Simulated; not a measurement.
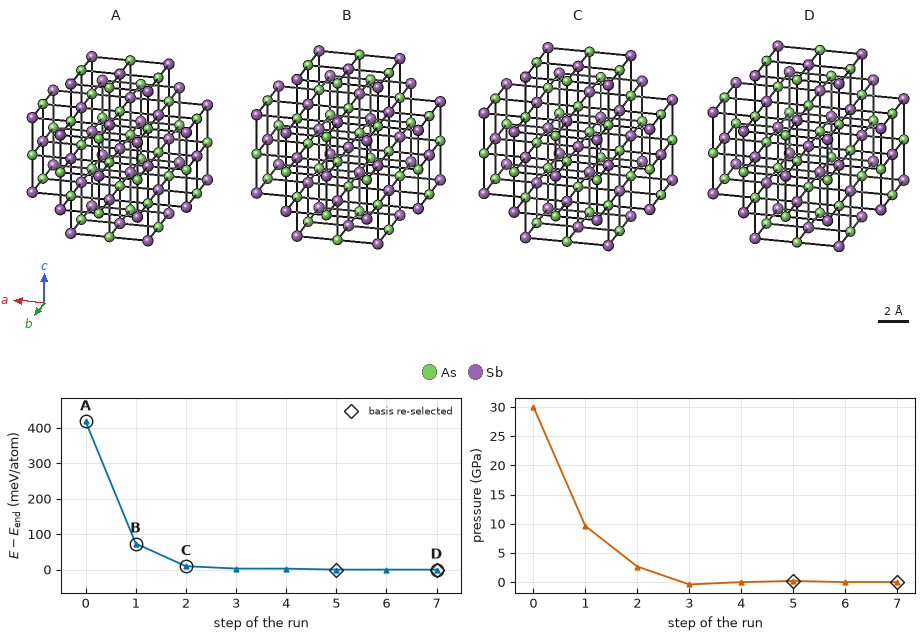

Frames of a relaxation of crystalline SbAs (a generated structure, set up in Fm-3m), marked on the history of the run. A ball-and-stick model of the conventional cell (4 times the calculation's cell), seen from a free direction. Lengths and directions refer to the drawn axes.

Case: cell and atoms relaxed from a first guess.

Level of theory: DFT, PBE, PAW with the program's default frozen-core files, scalar-relativistic.

The input:
```yaml
crystal:
  lattice:
    - [0.0, 2.6855498755, 2.6855498755]
    - [2.6855498755, 0.0, 2.6855498755]
    - [2.6855498755, 2.6855498755, 0.0]
  atoms:
    - { symbol: As, position: [0.0, 0.0, 0.0] }
    - { symbol: Sb, position: [0.5, 0.5, 0.5] }
kpoints:
  mp_grid: { grid: [13, 13, 13] }
scf:
  occupations: { method: fermi_dirac, width: 0.03 }
hamiltonian:
  xc: pbe
  pseudopotentials: { kind: paw }
output:
  forces: true
  stress: true
relax:
  f_tol: 0.005
  max_steps: 80
  cell: {}
```

Launched with:
```bash
dft run input.yaml --threads 1 --pin off --max-ram 2048MiB --backend cpu --events-out ev --progress --plain --runs-dir out
```

What happens along the run?

Answer. The atoms keep their places relative to the cell (all moves are under 0.005 Å). Cell: a = b = c 5.371 → 5.850 Å (+8.9 %). Volume +29.2 %. Among the contacts that change: As1–Sb2 2.686 → 2.925 Å. The space group stays Fm-3m (No. 225). Over 5 accepted moves (7 points after the start) the energy falls by 418 meV per atom. All forces vanish by symmetry, so only the cell relaxes. Pressure: 30.06 GPa at the start and 0.02 GPa at the end. The SCF was repeated twice at an unchanged geometry on a basis and grid sized afresh for the cell, which shifted the energy by 2.7 meV per atom at most. From step 0 to 1: volume +15.3 %, energy −345 meV per atom. From step 1 to 2: volume +7.8 %, energy −64.0 meV per atom. From step 2 to 7: volume +3.9 %, energy −9.7 meV per atom.

```csv
step,"E − E(0), meV/atom","pressure, GPa","volume, Å³/atom",note
0,0.00,30.06,19.369,
1,-344.52,9.63,22.342,
2,-408.53,2.68,24.079,
3,-415.25,-0.39,25.092,
4,-415.45,0.00,24.952,
5,-418.17,0.21,24.952,"same geometry, new basis"
6,-418.21,0.02,25.026,
7,-418.22,0.02,25.026,"same geometry, new basis"
```

Timing: the run behind this (2 atoms in its input) took 19 s on one thread of Intel Xeon Platinum 8488C (Sapphire Rapids), with a peak memory of 0.47 GiB. The host was shared with other jobs. The program was a development build.
